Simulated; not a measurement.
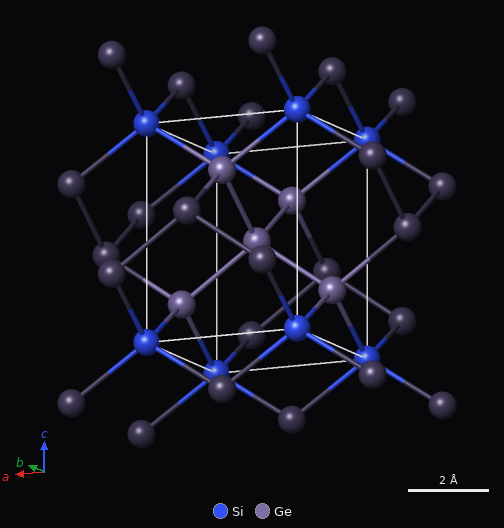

Crystal structure, ball-and-stick style, seen from a general direction. The edges of the conventional unit cell are marked. Bonded atoms from the next cells complete the picture, in fainter colours.

SiGe₃, space group P-4m2 (No. 115), a = 4.15 Å, b = 4.15 Å, c = 5.59 Å, α = 90.00°, β = 90.00°, γ = 90.00°.

Setup: DFT, PBE, plane waves, PAW; a kinetic-energy cutoff of 420 eV, k-grid 6×6×6, Fermi-Dirac smearing of 0.02 eV, no spin polarisation.

### How large a gap does the method give, if there is one?

A semiconductor at this level, with a gap of 0.08 eV, indirect; the smallest direct gap is 0.22 eV.

### State the hydrostatic pressure.

The computed pressure is -3.0 GPa (stretched: it would shrink). The stress isn't hydrostatic: its largest component is 4.0 GPa in size.

Starting structure: a structure type filled with these elements by a generator (whether the compound takes this form wasn't checked). The cell was then strained or its atoms displaced on purpose. It was run through an electronic-structure code as a DFT input.

Cost: the PBE single point behind this (4 atoms in its input) needed 3.5 s of wall time on 4 threads (processor not recorded). The program was a development build.
